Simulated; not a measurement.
```
CELL_PARAMETERS angstrom
4.43956 0.00000 0.00000
-2.21978 3.84477 0.00000
0.00000 0.00000 7.32660
ATOMIC_POSITIONS crystal
Eu 0.00000 0.00000 0.00000
Cd 0.66667 0.33333 0.36521
Cd 0.33333 0.66667 0.63479
As 0.66667 0.33333 0.75551
As 0.33333 0.66667 0.24449
```

Space group P-3m1; computed pressure about −4 GPa in this cell; no Hubbard U on the f states and no spin–orbit coupling; spin-polarised.

Theory: DFT LDA, scalar-relativistic, plane waves, PAW.

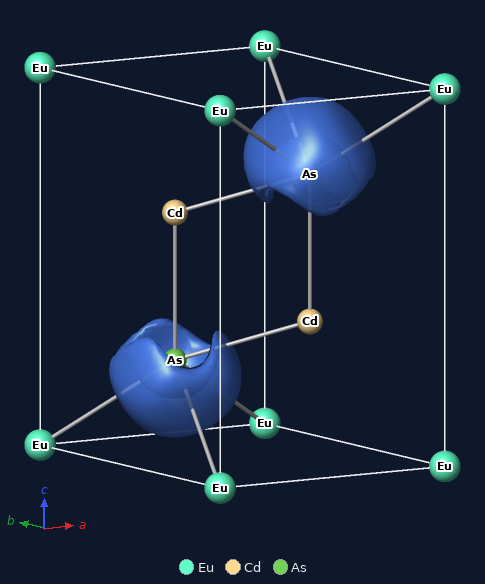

EuCd2As2. Isosurface of the electron localisation function at 0.65 (blue), seen at an oblique angle. Only the valence region is drawn (cores and ρ < 0.01 e/Å³ removed). Sticks mark near contacts.

In a PAW calculation such maps are meaningful between the atoms, not at the nuclei.

> Describe the localisation domains.

The ELF exceeds this value in two regions wrapped around As (the valence shell of each), counted in one cell of 5 atoms. Regions shared between cells count once. Along the contacts the grid gives the following. Cd–As (2.71 Å): the ELF is about 0.35 at the midpoint and 0.20 at its lowest between the atoms. Eu–As (3.13 Å): the ELF is about 0.20 at the midpoint.

The LDA relaxation behind this (5 atoms in its input) took 32 s of wall time on 4 threads of Intel Xeon 6975P-C (Granite Rapids), with a peak memory of 1.2 GiB. Command: `dft run input.yaml --threads 4 --pin off --max-ram 10240MiB --backend cpu --events-out ev --progress --plain --runs-dir out`. The host was shared, so the time is rough. The program was a development build.
